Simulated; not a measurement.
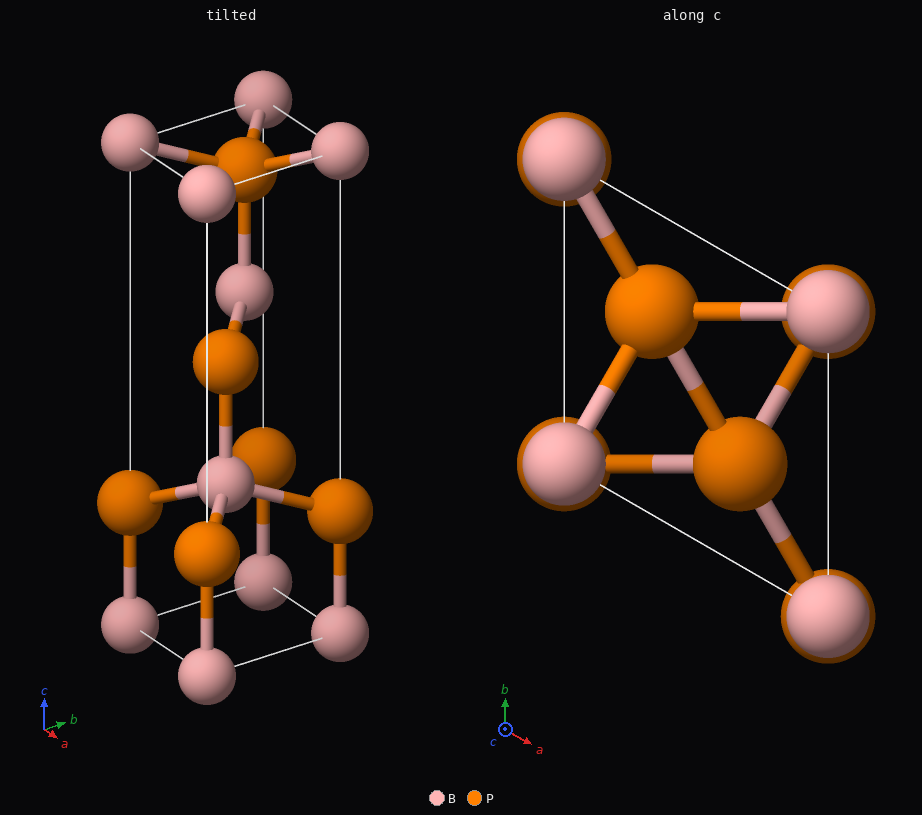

Ball-and-stick drawing of the structure, looking slightly off an axis and along the c axis. One conventional unit cell is framed, with atoms on its boundary repeated.

BP, space group R3m (No. 160), a = 3.208 Å, b = 3.208 Å, c = 7.534 Å, α = 90.00°, β = 90.00°, γ = 120.00°. The structure comes from a structure type filled with these elements by a generator (whether the compound takes this form wasn't checked). The cell was then strained or its atoms displaced on purpose. It went into a calculation with the program.

This one geometry was computed with an electronic-structure code (DFT, plane waves, PAW) at three levels of theory: r2SCAN, HSE06 and PBE. It was relaxed with r2SCAN and then strained.

### Which level gives the highest pressure at this volume, and what does that say about its equilibrium volume?

Highest: PBE (9.0 GPa), which points to the largest equilibrium volume. Lowest, with the smallest volume: HSE06 (6.5 GPa). Levels within 0.5 GPa of each other can't be told apart.

### How does the band gap change with the level of theory?

PBE: a gap of 0.82 eV, indirect; r2SCAN: a gap of 0.98 eV, indirect; HSE06: a gap of 1.54 eV, indirect.

### Collect the results in a table.

| level | cutoff (eV) | k-mesh of the run's cell | gap (eV) | pressure (GPa) |
| --- | --- | --- | --- | --- |
| r2SCAN | 500 | 10×10×10 | 0.98 | 7.9 |
| HSE06 | 420 | 6×6×6 | 1.54 | 6.5 |
| PBE | 420 | 10×10×10 | 0.82 | 9.0 |

Gaps are taken on the k-mesh, the band path or extra points of each run.

Wall times with 2 atoms in the input: PBE single point, 1.1 s; r2SCAN single point, 1.9 s; HSE06 single point, 10 s. They ran on 4 threads (processor not recorded). The times give a sense of scale, and aren't a controlled comparison. The program was a development build.
